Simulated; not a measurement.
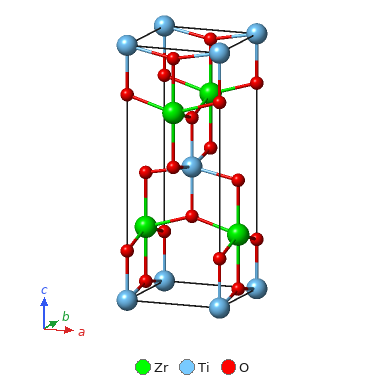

System: ZrTiO₄, space group I-4m2 (No. 119) (cell built by us, not taken from a database). The picture shows the conventional cell.

Input of the run:
```
crystal:
  lattice:
    - [-1.9583017572, 1.9583017572, 5.1262489807]
    - [1.9583017572, -1.9583017572, 5.1262489807]
    - [1.9583017572, 1.9583017572, -5.1262489807]
  atoms:
    - { symbol: Zr, position: [0.75, 0.25, 0.5] }
    - { symbol: Ti, position: [0.0, 0.0, 0.0] }
    - { symbol: O, position: [0.193537778, 0.193537778, 0.0] }
    - { symbol: O, position: [0.9632945315, 0.4632945315, 0.5] }
    - { symbol: O, position: [0.5367054685, 0.0367054685, 0.5] }
    - { symbol: O, position: [0.806462222, 0.806462222, 0.0] }
basis:
  ecutwfc: 420
kpoints:
  mp_grid: { grid: [10, 10, 10] }
hamiltonian:
  xc: pbe
scf:
  occupations: { method: fixed }
output:
  eigenvalues: true
phonons:
  method: dfpt
  dielectric: true
  rigid_motions: translations
  eigenvectors: true
```

Command:
```bash
dft run input.yaml --threads 4 --pin off --max-ram 8192MiB --backend cpu --events-out ev --progress --plain --runs-dir out
```

Method: harmonic phonon frequencies at the zone centre with atoms at rest in the given cell, without the long-range term of polar modes, the three translations left out, imaginary frequencies are negative; plane waves with PAW datasets, Γ-centred k mesh. Level: PBE, no spin polarisation.

- wave cutoff: 420 eV
- k mesh: 10×10×10
- occupations: fixed
- pressure: 0 GPa
- phonon method: linear response

Predict the zone-centre optical phonon frequencies (the three acoustic modes are left out).

Two modes are imaginary, the softest at 179.0i cm⁻¹, so the structure is dynamically unstable. The highest mode lies at 632.0 cm⁻¹ (without the field of polar modes). The optical modes lie at 179.0i (×2), 146.3 (×2), 232.4 (×2), 296.3, 375.0, 386.9 (×2), 459.7, 481.4, 558.9, 632.0 (×2) cm⁻¹.

| frequency (cm⁻¹) |
| --- |
| −179.0 |
| −179.0 |
| 146.3 |
| 146.3 |
| 232.4 |
| 232.4 |
| 296.3 |
| 375.0 |
| 386.9 |
| 386.9 |
| 459.7 |
| 481.4 |
| 558.9 |
| 632.0 |
| 632.0 |

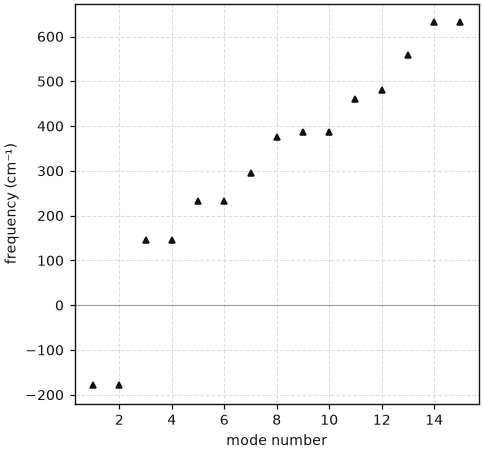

Imaginary frequencies are drawn as negative.

Timing: the PBE phonon run behind this took 9.5 min on 4 threads of Arm Neoverse V2, with a peak memory of 4.9 GiB. The host was shared, and the program was a development build.
